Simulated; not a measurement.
**Nudged elastic band of SiB9H4N9 (part 3 of 3)**

Continued. System: SiB9H4N9 (slab, 23 atoms in the cell). Method: DFT PBE, scalar-relativistic, plane waves, PAW, PAW set soft_1, no spin polarisation; cutoff 420 eV, 2×2×1 k-mesh, Fermi–Dirac smearing of 0.05 eV. It belongs to a series of runs on one base structure; here: band between the two ends.

Geometry of the input (Å; fractional positions):
```
7.5300  0.0000  0.0000
-3.7650  6.5212  0.0000
0.0000  0.0000  13.0000
B  -0.0041  -0.0022  0.0525
N  0.2181  0.1089  0.0526
B  -0.0041  0.3311  0.0526
N  0.2181  0.4422  0.0526
B  -0.0041  0.6644  0.0526
N  0.2181  0.7756  0.0526
B  0.3293  -0.0022  0.0526
N  0.5515  0.1089  0.0526
B  0.3293  0.3311  0.0526
N  0.5515  0.4422  0.0526
B  0.3293  0.6644  0.0527
N  0.5515  0.7756  0.0526
B  0.6626  -0.0022  0.0526
N  0.8848  0.1089  0.0525
B  0.6626  0.3311  0.0526
N  0.8848  0.4422  0.0526
B  0.6626  0.6644  0.0526
N  0.8848  0.7755  0.0525
Si 0.0291  0.0161  0.3806
H  -0.0786  0.1228  0.3405
H  -0.0727  -0.1978  0.3400
H  0.2477  0.1286  0.3468
H  0.0199  0.0109  0.4953
```

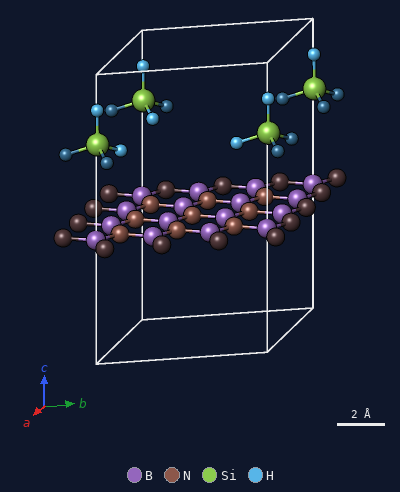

Fig. 1: The structure as given in the input (ball-and-stick view of the cell of the calculation, with the vacuum cut short, seen slightly off an axis; neighbours outside the cell are drawn fainter).

Run as:
```bash
dft run input.yaml --threads 1 --pin off --max-ram 3072MiB --backend cpu --events-out ev --progress --plain --runs-dir out
```

Summary

```csv
quantity,value
outcome,converged
"highest image above the start",2.846 eV
"highest image above the end",0.376 eV
electrons treated,80
hardware,"1 thread of Intel Xeon (Granite Rapids), 32 GiB of memory available, shared host"
wall time,12 min
peak memory,1.3 GiB
```
